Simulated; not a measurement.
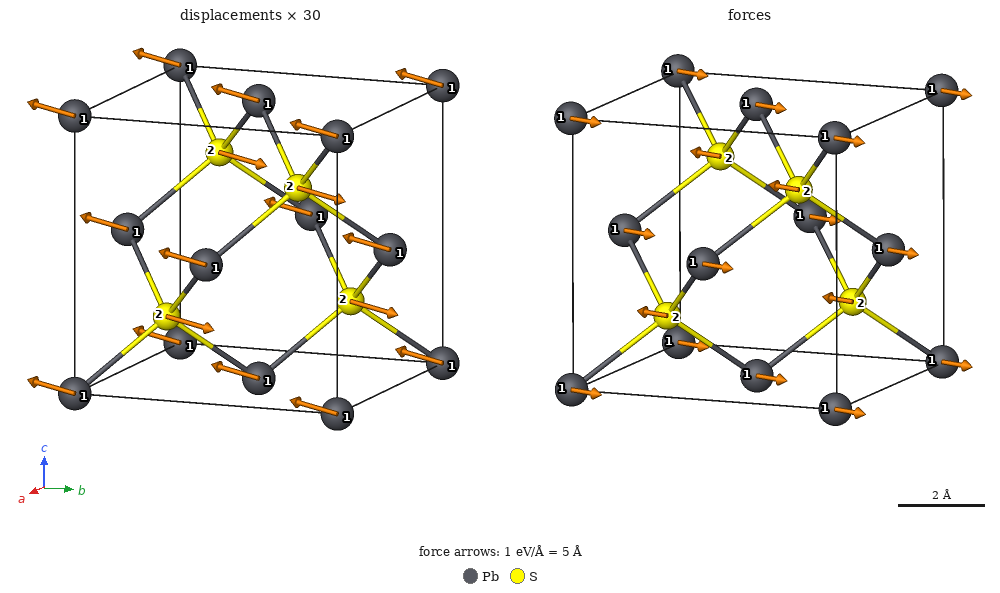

Left: solid PbS (built on the zincblende type), with orange arrows for the displacements applied to it (without the part that the change of the cell carries along). Right: the displaced structure with the computed forces. Besides, the cell is strained by +1.5 % roughly along [3 0 1], +0.4 % roughly along b, −2.5 % roughly along [1 0 −2] (volume −0.7 %). Style: ball-and-stick. Shown: the conventional cell (4 times the calculation's cell), slightly off an axis. Lengths and directions refer to the drawn axes.

The calculation used DFT PBE, scalar-relativistic, plane waves, PAW. (plane-wave cutoff 420 eV; k-point mesh 10 × 10 × 10; occupations gaussian; smearing width 0.05 eV; no spin polarisation)

> Where do the forces point?

Atoms are displaced by 0.05 Å relative to the cell: Pb1 0.05 Å roughly along [−1 −3 0], S2 0.05 Å roughly along [1 3 0]. No relaxation follows. Some distances before and after: Pb–S 2.879 → 2.846 to 2.903 Å. The space group (tolerance 0.01 Å) goes from F-43m (No. 216) to P1 (No. 1). Energy change: +2.4 meV per atom. The pressure goes from 0.0 to 0.2 GPa. The principal stresses (compression positive) are 0.8 GPa along [1 0 1], 0.1 GPa roughly along [−1 3 0], −0.3 GPa along [2 1 −2]. The largest forces, 0.17 eV/Å, act on Pb1 and S2; on S2 it points roughly along −b. The forces point straight back along the displacements (cosine −0.99).

Wall time of the runs with 2 atoms in the input: PBE single point, 28 s; PBE elastic-constant run, 83 s. They ran on 2 threads of Arm Neoverse V1. Launch command: `dft run input.yaml --threads 2 --pin off --max-ram 2662MiB --backend cpu --events-out ev --progress --plain --runs-dir out`. This isn't a like-for-like benchmark. The hosts were shared with other jobs. The program was a development build.
